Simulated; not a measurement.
## Run report: GdBr$_{3}$, molecular dynamics (part 1 of 6)

The run: molecular dynamics of GdBr$_{3}$ (disordered cell, 16 atoms in the cell). Method and program: DFT PBEsol, scalar-relativistic, plane waves, PAW, spin-polarised.

It belongs to a series of runs on one base structure; here: melt, thermostat set to 1600 K. Figures and captions count atoms from 1; the log counts them from 0 in places.

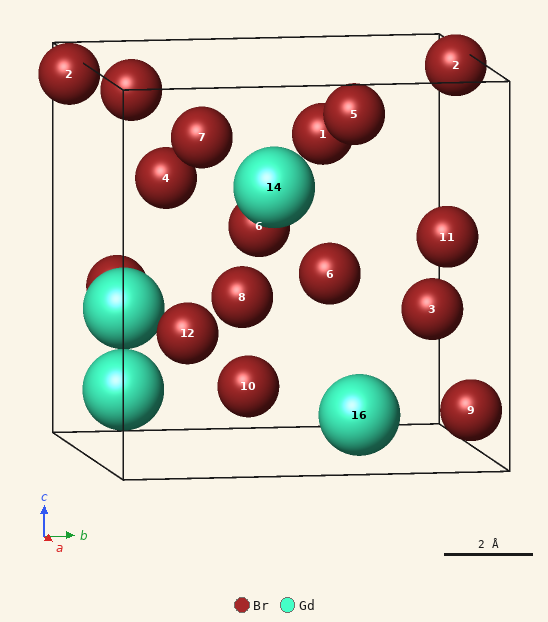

Fig. 1: The input geometry (spheres-only view of the cell of the calculation, seen slightly off an axis; atoms are numbered from 1 in the order of the input). An atom can appear more than once, as a periodic image.

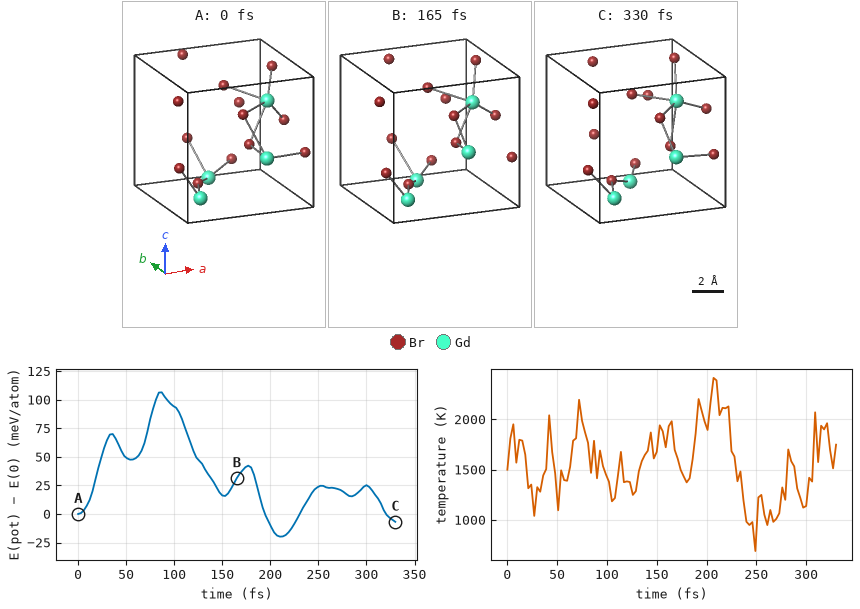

Fig. 2: Frames of the molecular dynamics (ball-and-stick, simulation cell, seen slightly off an axis) above the curves, on which the letters mark them. The trajectory kept here has 111 frames over 330 fs. The temperature starts at 1500 K, ranges from 691 to 2413 K and averages 1553 K over the second half. The potential energy ends 6.8 meV/atom below its first value. With the common drift removed, the root-mean-square displacement is 0.63 Å, and Br8 has moved furthest (1.12 Å).

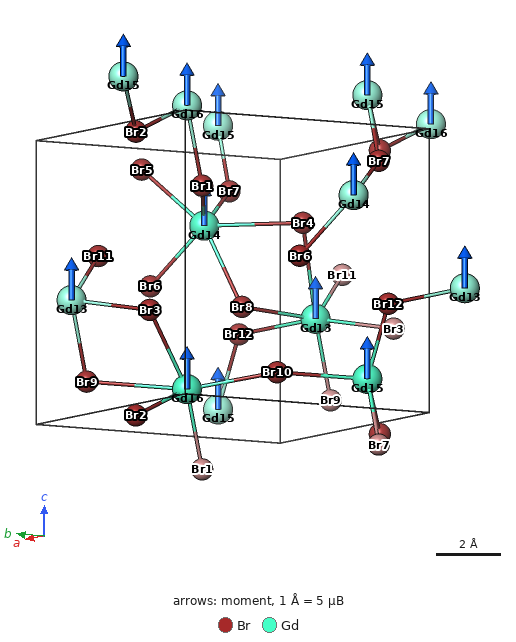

Fig. 3: Magnetic moments of the sites as blue arrows (ball-and-stick view of the cell of the calculation, seen at an oblique angle; neighbours outside the cell are drawn fainter; atoms are numbered from 1 in the order of the input); small moments hardly show. The run is collinear, so the axis drawn is arbitrary. Site moments: Gd16 (6.87 μB); Gd13, Gd14 (6.85 μB); Gd15 (6.84 μB). They are counted near the atoms and needn't add up to the moment of the cell.

These pictures come from the run below.

**Input file**
```yaml
crystal:
  lattice:
    - [9.0167939017, 0.0, 0.0]
    - [0.0, 9.0167939017, 0.0]
    - [0.0, 0.0, 9.0167939017]
  atoms:
    - { symbol: Br, position: [0.5405811703, 0.6006113768, 0.8184953633] }
    - { symbol: Br, position: [0.3722475013, 0.9751833186, -0.0343435819] }
    - { symbol: Br, position: [0.3817293638, 0.9127959549, 0.3427693961] }
    - { symbol: Br, position: [0.5237515742, 0.1978874109, 0.7121551263] }
    - { symbol: Br, position: [-0.0715555892, 0.6107308274, 0.9160171664] }
    - { symbol: Br, position: [-0.0073047028, 0.536006928, 0.5165143011] }
    - { symbol: Br, position: [0.0094343955, 0.2018275032, 0.8750991856] }
    - { symbol: Br, position: [0.6470378566, 0.3725923024, 0.4177401681] }
    - { symbol: Br, position: [0.749434896, 0.9460525651, 0.1274337655] }
    - { symbol: Br, position: [0.2743791227, 0.4563344848, 0.1414640297] }
    - { symbol: Br, position: [0.7807930487, 0.8789931417, 0.5776759519] }
    - { symbol: Br, position: [0.0039628276, 0.1660320749, 0.3727833903] }
    - { symbol: Gd, position: [0.6579214369, 0.0639262698, 0.3970809402], spin: 7.59 }
    - { symbol: Gd, position: [0.8131820556, 0.4249430609, 0.7182677203], spin: 7.59 }
    - { symbol: Gd, position: [0.1661060479, 0.1525714145, 0.126583796], spin: 7.59 }
    - { symbol: Gd, position: [0.4646296728, 0.7090060025, 0.0858747586], spin: 7.59 }
basis:
  ecutwfc: 420
kpoints:
  mp_grid: { grid: [1, 1, 1] }
hamiltonian:
  xc: pbesol
scf:
  occupations: { method: gaussian, width: 0.1 }
  lower_state_search: "off"
  convergence: { dr2_threshold: 1.0e-06 }
output:
  forces: true
  stress: true
  eigenvalues: true
  populations: true
magnetization:
  spin_polarized: true
md:
  timestep: 3.0
  n_steps: 110
  ensemble: nvt_langevin
  friction: 0.04
  temperature: 1600
  initial_velocities: maxwell_boltzmann
  seed: 197433
```

Command:
```bash
dft run input.yaml --threads 8 --pin off --max-ram 14336MiB --backend cpu --events-out ev --progress --plain --runs-dir out
```

**The program's output**
```
Warning: md: disabling space-group detection — thermal motion breaks the input geometry's symmetry, so no spatial operation reduces the k-mesh or symmetrises the density; time reversal is kept, so that k and −k are solved as one point where they differ and the mesh holds both, and exact exchange and, on two spinor components, a DFT+U term hold to it where the run has them: on two components no moment then forms, and a state that bears one, which a typed moment (crystal.atoms[].spin; refused beside efield: under a hybrid functional) reaches, can lie lower, under hf by electronvolts; crystal.symmetry.detect: false (a key that needs symmetry detection or time reversal refuses this as the deck is read) with time_reversal: false beside it drops time reversal too
Warning: scf.convergence.dr2_threshold = 1e-6 eV is looser than this run's default, which is 1e-7 eV or tighter. The error in the forces grows as the threshold's square root, so leave the key out unless less accurate forces are enough
Warning: output.stress: scf.convergence.dr2_threshold = 1e-6 eV is looser than the 1.6e-9 eV advised for a printed stress (1e-10 eV for each atom of the cell: 16). What an SCF threshold leaves in a stress goes as its square root, and in the free energy as the threshold itself, and one threshold admits the most on a small cell: of the crystals measured, under no hybrid functional and no lock of the moments, on runs that ended without the residual-converged pass, on stresses that held no estimate of that error, the worst erred by over 100 MPa in a component at 1e-7 eV an atom and by under 5 at 1e-10. Set scf.convergence.dr2_threshold to 1.6e-9 eV or tighter. The threshold is an SCF's pass mark: one that does not reach it within its budget of iterations ends unconverged, or closes short of it on a stop that the run arms, and scf.convergence.dr2_threshold's page says what that costs each kind of run
Gd: projections on atomic orbitals take those of the free atom [Kr 4d10] 4f7 5s2 5p6 5d1 6s2, of charge +0.00 (hamiltonian.pseudopotentials.projection_atoms); the dataset's partial waves leave at most 2.5e-4 of an orbital's norm unspanned inside its sphere
Engine: dft, aarch64-unknown-linux-gnu
Pseudopotentials: kind: paw
Pseudopotential: Br, paw, valence charge 7, recommended cutoff 420 eV (normal), Br.paw
Pseudopotential: Gd, paw, valence charge 18, recommended cutoff 420 eV (normal), Gd.paw
Functional definition: PBEsol
  exchange = pbesol_x
  correlation = pbesol_c
Crystal: 16 atoms, lattice volume = 733.089 Å³
Basis set: ecut = 420 eV, 14363 PW (Γ), exchange–correlation on 128×128×128 points (8 copies of the dense FFT grid, shifted against one another)
Bands: 112, of which v1, the nominal top of the filled ones, is band 78 counted from 1 (77 counted from 0)
Symmetry: 1 space group operations
k-points: 1
Non-local potential: Br, projectors of the file, l = 0: 2, l = 1: 2, l = 2: 2
Non-local potential: Gd, projectors of the file, l = 0: 3, l = 1: 2, l = 2: 2, l = 3: 3
PAW form: soft (Blöchl's): semilocal exchange-correlation on the pseudo side does not see the compensation charge
PAW frozen core: Br, regenerated for the run's functional, and the local potential with it (the file was generated under x = pbe(κ = 0.804, μ = 0.2195149727645171), c = pbe(β = 0.06672455060314922))
PAW frozen core: Gd, regenerated for the run's functional, and the local potential with it (the file was generated under x = pbe(κ = 0.804, μ = 0.2195149727645171), c = pbe(β = 0.06672455060314922))
PAW one-centre angular grid: Br, 110 points (default); XC on 64 Gauss nodes
PAW one-centre angular grid: Gd, 590 points (default); XC on 64 Gauss nodes
Initial density: superposition of atomic densities (chi_scale 0.1, normalization cell, long waves kept (reshape's long-wave potential 0.20 eV rms))
Starting moments: Σ|m| = 30.36 μB on 4 of 16 sites
Initial wavefunctions: pseudopotential atomic-orbital guess
Functional: x = pbesol(κ = 0.804, μ = 0.12345679012345678), c = pbesol(β = 0.046)
SCF iter   1: F=—  HF=-69890.513908 eV  |F-HF|=—  |Δ(HF+E_count)|=         —  Δρ=3.71e-1 (↑1.17e-1 ↓3.71e-1)  dr2=2.50e3  dr2_m=1.26e2  M=4.028 μB ∫|m|=5.054 μB  β_m=0.02  ethr=3.10e-3  ⟨swp⟩=7.0  Hψ=933  notcnv=0
Mixer restart at iter 1: flushing history
preconditioner: auto → none  [metal: Δε(μ)=0.028 eV  Ē_g=7.761 eV  σ=0.100 eV  W_gap=0.15  n_scr=122 (ndim 8)  ℏωp=15.3 eV  f_vac=0.204  D(μ)=25.27/eV (n_scr^D=178)  sad-step TF]
SCF iter   2: F=—  HF=-69827.274157 eV  |F-HF|=—  |Δ(HF+E_count)|=    6.32e1  Δρ=3.51e-1 (↑1.09e-1 ↓3.51e-1)  dr2=2.24e3  dr2_m=1.15e2  M=3.953 μB ∫|m|=4.693 μB  β_m=0.02  ethr=3.10e-3  ⟨swp⟩=3.0  Hψ=462  notcnv=0  defer=26
Mixer restart at iter 2: flushing history
SCF iter   3: F=—  HF=-69767.025005 eV  |F-HF|=—  |Δ(HF+E_count)|=    6.02e1  Δρ=1.21e-1 (↑8.70e-2 ↓1.21e-1)  dr2=1.17e1  dr2_m=7.17e1  M=28.000 μB ∫|m|=29.797 μB  β_m=0.10  ethr=3.10e-3  ⟨swp⟩=5.0  Hψ=524  notcnv=0  defer=43
Mixer restart at iter 3: flushing history
SCF iter   4: F=—  HF=-69766.048450 eV  |F-HF|=—  |Δ(HF+E_count)|=   9.77e-1  Δρ=1.09e-1 (↑7.89e-2 ↓1.09e-1)  dr2=9.86e0  dr2_m=5.88e1  M=28.000 μB ∫|m|=29.517 μB  β_m=0.16  ethr=3.10e-3  ⟨swp⟩=2.0  Hψ=287  notcnv=0  defer=31
Mixer restart at iter 4: flushing history
SCF iter   5: F=—  HF=-69764.549771 eV  |F-HF|=—  |Δ(HF+E_count)|=    1.50e0  Δρ=9.14e-2 (↑6.69e-2 ↓9.14e-2)  dr2=7.36e0  dr2_m=4.16e1  M=27.957 μB ∫|m|=29.058 μB  β_m=0.28  ethr=3.10e-3  ⟨swp⟩=3.0  Hψ=305  notcnv=0  defer=26
Mixer restart at iter 5: flushing history
SCF iter   6: F=—  HF=-69762.454659 eV  |F-HF|=—  |Δ(HF+E_count)|=    2.10e0  Δρ=5.73e-2 (↑4.90e-2 ↓5.73e-2)  dr2=1.27e1  dr2_m=1.76e1  M=26.791 μB ∫|m|=27.579 μB  β_m=0.05  ethr=3.10e-3  ⟨swp⟩=2.0  Hψ=353  notcnv=0  defer=26
Mixer restart at iter 6: flushing history
SCF iter   7: F=—  HF=-69763.208886 eV  |F-HF|=—  |Δ(HF+E_count)|=   7.54e-1  Δρ=6.89e-2 (↑4.66e-2 ↓6.89e-2)  dr2=4.89e0  dr2_m=2.21e1  M=28.000 μB ∫|m|=28.804 μB  β_m=0.06  ethr=3.10e-3  ⟨swp⟩=1.5  Hψ=249  notcnv=0  defer=26
Mixer restart at iter 7: flushing history
SCF iter   8: F=—  HF=-69762.902972 eV  |F-HF|=—  |Δ(HF+E_count)|=   3.06e-1  Δρ=6.48e-2 (↑4.37e-2 ↓6.48e-2)  dr2=4.35e0  dr2_m=1.94e1  M=28.000 μB ∫|m|=28.720 μB  β_m=0.10  ethr=3.10e-3  ⟨swp⟩=1.5  Hψ=246  notcnv=0  defer=26
Mixer restart at iter 8: flushing history
SCF iter   9: F=—  HF=-69762.495712 eV  |F-HF|=—  |Δ(HF+E_count)|=   4.07e-1  Δρ=5.82e-2 (↑3.94e-2 ↓5.82e-2)  dr2=3.55e0  dr2_m=1.57e1  M=27.987 μB ∫|m|=28.590 μB  β_m=1.00  ethr=2.79e-3  ⟨swp⟩=1.5  Hψ=223  notcnv=0  defer=26
SCF iter  10: F=—  HF=-69759.643513 eV  |F-HF|=—  |Δ(HF+E_count)|=    2.85e0  Δρ=1.22e-2 (↑5.33e-3 ↓1.22e-2)  dr2=2.30e0  dr2_m=1.60e-1  M=27.998 μB ∫|m|=28.258 μB  β_m=0.30  ethr=2.28e-3  ⟨swp⟩=3.5  Hψ=464  notcnv=0  defer=26
SCF iter  11: F=—  HF=-69766.993224 eV  |F-HF|=—  |Δ(HF+E_count)|=    7.35e0  Δρ=2.55e-2 (↑4.25e-3 ↓2.55e-2)  dr2=6.91e0  dr2_m=1.18e0  M=27.160 μB ∫|m|=27.400 μB  β_m=0.30  ethr=1.47e-3  ⟨swp⟩=3.5  Hψ=459  notcnv=0  defer=26
SCF iter  12: F=—  HF=-69772.624449 eV  |F-HF|=—  |Δ(HF+E_count)|=    5.63e0  Δρ=1.80e-1 (↑1.46e-2 ↓1.80e-1)  dr2=3.75e2  dr2_m=5.37e1  M=22.127 μB ∫|m|=23.002 μB  β_m=0.30  ethr=1.47e-3  ⟨swp⟩=4.0  Hψ=571  notcnv=0  defer=31
SCF iter  13: F=—  HF=-69772.164316 eV  |F-HF|=—  |Δ(HF+E_count)|=   4.60e-1  Δρ=4.64e-2 (↑3.44e-2 ↓4.64e-2)  dr2=2.74e0  dr2_m=1.08e1  M=28.000 μB ∫|m|=28.244 μB  β_m=1.00  ethr=1.47e-3  ⟨swp⟩=4.0  Hψ=487  notcnv=0  defer=26
SCF iter  14: F=—  HF=-69771.346835 eV  |F-HF|=—  |Δ(HF+E_count)|=   8.17e-1  Δρ=8.42e-3 (↑5.46e-3 ↓8.42e-3)  dr2=2.06e0  dr2_m=3.78e-2  M=28.000 μB ∫|m|=28.222 μB  β_m=0.30  ethr=1.47e-3  ⟨swp⟩=2.5  Hψ=460  notcnv=0  defer=26
SCF iter  15: F=—  HF=-69772.749607 eV  |F-HF|=—  |Δ(HF+E_count)|=    1.40e0  Δρ=7.02e-3 (↑5.23e-3 ↓7.02e-3)  dr2=1.63e0  dr2_m=1.40e-2  M=28.000 μB ∫|m|=28.261 μB  β_m=1.00  ethr=1.32e-3  ⟨swp⟩=1.5  Hψ=226  notcnv=0  defer=26
SCF iter  16: F=—  HF=-69773.219484 eV  |F-HF|=—  |Δ(HF+E_count)|=   4.70e-1  Δρ=4.84e-3 (↑4.84e-3 ↓4.67e-3)  dr2=1.02e0  dr2_m=2.39e-4  M=28.000 μB ∫|m|=28.250 μB  β_m=0.30  ethr=1.04e-3  ⟨swp⟩=3.5  Hψ=280  notcnv=0  defer=26
Mixer restart at iter 16: flushing history
spin-set hold released at iteration 16 (site moments' squared step at or under half its running peak, from the soft ceiling on): the magnetisation degrees of freedom join the quasi-Newton model from the next iteration; the mixer history was flushed
SCF iter  17: F=—  HF=-69775.661236 eV  |F-HF|=—  |Δ(HF+E_count)|=    2.44e0  Δρ=1.77e-1 (↑1.69e-2 ↓1.77e-1)  dr2=3.67e2  dr2_m=5.27e1  M=22.015 μB ∫|m|=22.548 μB  β_m=0.04  ethr=6.51e-4  ⟨swp⟩=5.5  Hψ=589  notcnv=0  defer=24  recentre
SCF iter  18: F=—  HF=-69773.317459 eV  |F-HF|=—  |Δ(HF+E_count)|=    2.34e0  Δρ=5.09e-3 (↑4.81e-3 ↓5.09e-3)  dr2=1.11e0  dr2_m=8.91e-4  M=28.000 μB ∫|m|=28.247 μB  β_m=0.01  ethr=6.51e-4  ⟨swp⟩=3.5  Hψ=486  notcnv=0  defer=26
SCF iter  19: F=—  HF=-69773.398637 eV  |F-HF|=—  |Δ(HF+E_count)|=   8.12e-2  Δρ=5.35e-3 (↑4.56e-3 ↓5.35e-3)  dr2=1.11e0  dr2_m=2.56e-3  M=28.000 μB ∫|m|=28.243 μB  β_m=0.01  ethr=6.51e-4  ⟨swp⟩=1.5  Hψ=282  notcnv=0  defer=26
SCF iter  20: F=—  HF=-69773.522158 eV  |F-HF|=—  |Δ(HF+E_count)|=   1.24e-1  Δρ=5.73e-3 (↑4.19e-3 ↓5.73e-3)  dr2=1.12e0  dr2_m=7.60e-3  M=28.000 μB ∫|m|=28.232 μB  β_m=0.04  ethr=6.51e-4  ⟨swp⟩=1.5  Hψ=226  notcnv=0  defer=26
SCF iter  21: F=—  HF=-69773.713743 eV  |F-HF|=—  |Δ(HF+E_count)|=   1.92e-1  Δρ=3.49e-2 (↑5.01e-3 ↓3.49e-2)  dr2=1.44e1  dr2_m=2.13e0  M=26.885 μB ∫|m|=27.158 μB  β_m=0.02  ethr=6.51e-4  ⟨swp⟩=4.0  Hψ=411  notcnv=0  defer=24  recentre
SCF iter  22: F=—  HF=-69773.794950 eV  |F-HF|=—  |Δ(HF+E_count)|=   8.12e-2  Δρ=2.88e-2 (↑4.12e-3 ↓2.88e-2)  dr2=9.57e0  dr2_m=1.42e0  M=27.117 μB ∫|m|=27.372 μB  β_m=0.01  ethr=6.51e-4  ⟨swp⟩=3.5  Hψ=312  notcnv=0  defer=24
SCF iter  23: F=—  HF=-69774.598799 eV  |F-HF|=—  |Δ(HF+E_count)|=   8.04e-1  Δρ=6.42e-2 (↑9.11e-3 ↓6.42e-2)  dr2=4.95e1  dr2_m=6.73e0  M=26.055 μB ∫|m|=26.361 μB  β_m=0.01  ethr=6.51e-4  ⟨swp⟩=5.0  Hψ=450  notcnv=0  defer=24  recentre
SCF iter  24: F=—  HF=-69774.139207 eV  |F-HF|=—  |Δ(HF+E_count)|=   4.60e-1  Δρ=6.47e-2 (↑9.13e-3 ↓6.47e-2)  dr2=5.07e1  dr2_m=6.96e0  M=26.022 μB ∫|m|=26.298 μB  β_m=0.01  ethr=6.51e-4  ⟨swp⟩=4.0  Hψ=495  notcnv=0  defer=24
SCF iter  25: F=—  HF=-69774.505205 eV  |F-HF|=—  |Δ(HF+E_count)|=   3.66e-1  Δρ=9.03e-2 (↑1.12e-2 ↓9.03e-2)  dr2=9.99e1  dr2_m=1.33e1  M=24.630 μB ∫|m|=25.419 μB  β_m=0.02  ethr=6.51e-4  ⟨swp⟩=4.0  Hψ=443  notcnv=0  defer=24
SCF iter  26: F=—  HF=-69774.599228 eV  |F-HF|=—  |Δ(HF+E_count)|=   9.40e-2  Δρ=1.15e-1 (↑1.25e-2 ↓1.15e-1)  dr2=1.54e2  dr2_m=2.18e1  M=23.850 μB ∫|m|=24.918 μB  β_m=0.02  ethr=6.51e-4  ⟨swp⟩=1.5  Hψ=274  notcnv=0  defer=24
SCF iter  27: F=—  HF=-69774.149127 eV  |F-HF|=—  |Δ(HF+E_count)|=   4.50e-1  Δρ=5.72e-2 (↑9.36e-3 ↓5.72e-2)  dr2=4.39e1  dr2_m=5.21e0  M=25.678 μB ∫|m|=26.009 μB  β_m=0.02  ethr=6.51e-4  ⟨swp⟩=1.5  Hψ=222  notcnv=0  defer=24
SCF iter  28: F=—  HF=-69775.086549 eV  |F-HF|=—  |Δ(HF+E_count)|=   9.37e-1  Δρ=1.60e-1 (↑1.58e-2 ↓1.60e-1)  dr2=3.04e2  dr2_m=4.18e1  M=22.508 μB ∫|m|=23.497 μB  β_m=0.01  ethr=6.51e-4  ⟨swp⟩=1.5  Hψ=259  notcnv=0  defer=24  recentre
SCF iter  29: F=—  HF=-69773.725705 eV  |F-HF|=—  |Δ(HF+E_count)|=    1.36e0  Δρ=1.19e-2 (↑2.88e-3 ↓1.19e-2)  dr2=2.36e0  dr2_m=2.22e-1  M=27.376 μB ∫|m|=27.556 μB  β_m=0.06  ethr=6.51e-4  ⟨swp⟩=3.0  Hψ=241  notcnv=0  defer=24
SCF iter  30: F=—  HF=-69773.743440 eV  |F-HF|=—  |Δ(HF+E_count)|=   1.77e-2  Δρ=2.03e-2 (↑3.19e-3 ↓2.03e-2)  dr2=5.63e0  dr2_m=6.16e-1  M=27.206 μB ∫|m|=27.418 μB  β_m=0.11  ethr=6.51e-4  ⟨swp⟩=1.5  Hψ=259  notcnv=0  defer=24  recentre
SCF iter  31: F=—  HF=-69773.750374 eV  |F-HF|=—  |Δ(HF+E_count)|=   6.93e-3  Δρ=5.32e-3 (↑2.09e-3 ↓5.32e-3)  dr2=4.41e-1  dr2_m=5.09e-2  M=27.995 μB ∫|m|=28.192 μB  β_m=0.17  ethr=6.51e-4  ⟨swp⟩=1.5  Hψ=218  notcnv=0  defer=24
SCF iter  32: F=—  HF=-69773.841689 eV  |F-HF|=—  |Δ(HF+E_count)|=   9.13e-2  Δρ=6.30e-3 (↑1.89e-3 ↓6.30e-3)  dr2=6.34e-1  dr2_m=5.83e-2  M=28.000 μB ∫|m|=28.213 μB  β_m=0.22  ethr=2.83e-4  ⟨swp⟩=3.0  Hψ=263  notcnv=0  defer=24
SCF iter  33: F=—  HF=-69773.881313 eV  |F-HF|=—  |Δ(HF+E_count)|=   3.96e-2  Δρ=6.74e-3 (↑1.86e-3 ↓6.74e-3)  dr2=7.01e-1  dr2_m=7.06e-2  M=28.000 μB ∫|m|=28.217 μB  β_m=0.19  ethr=2.83e-4  ⟨swp⟩=1.5  Hψ=251  notcnv=0  defer=24
SCF iter  34: F=—  HF=-69773.853595 eV  |F-HF|=—  |Δ(HF+E_count)|=   2.77e-2  Δρ=6.25e-3 (↑1.69e-3 ↓6.25e-3)  dr2=5.90e-1  dr2_m=6.46e-2  M=27.999 μB ∫|m|=28.205 μB  β_m=0.16  ethr=2.83e-4  ⟨swp⟩=1.5  Hψ=207  notcnv=0  defer=24
SCF iter  35: F=—  HF=-69773.810722 eV  |F-HF|=—  |Δ(HF+E_count)|=   4.29e-2  Δρ=5.28e-3 (↑1.47e-3 ↓5.28e-3)  dr2=4.32e-1  dr2_m=4.71e-2  M=27.949 μB ∫|m|=28.144 μB  β_m=0.34  ethr=2.83e-4  ⟨swp⟩=1.5  Hψ=240  notcnv=0  defer=24
SCF iter  36: F=—  HF=-69773.824505 eV  |F-HF|=—  |Δ(HF+E_count)|=   1.38e-2  Δρ=6.28e-3 (↑1.19e-3 ↓6.28e-3)  dr2=5.34e-1  dr2_m=6.03e-2  M=28.000 μB ∫|m|=28.217 μB  β_m=0.28  ethr=2.77e-4  ⟨swp⟩=3.0  Hψ=251  notcnv=0  defer=24
SCF iter  37: F=—  HF=-69773.767772 eV  |F-HF|=—  |Δ(HF+E_count)|=   5.67e-2  Δρ=4.85e-3 (↑8.11e-4 ↓4.85e-3)  dr2=2.85e-1  dr2_m=3.93e-2  M=27.997 μB ∫|m|=28.195 μB  β_m=0.60  ethr=2.77e-4  ⟨swp⟩=1.5  Hψ=272  notcnv=0  defer=24
```

The PBEsol dynamics run behind this (16 atoms in its input) took 5.3 min on 8 threads of Arm Neoverse V1, with a peak memory of 1 GiB. The host was shared with other jobs. The program was a development build.
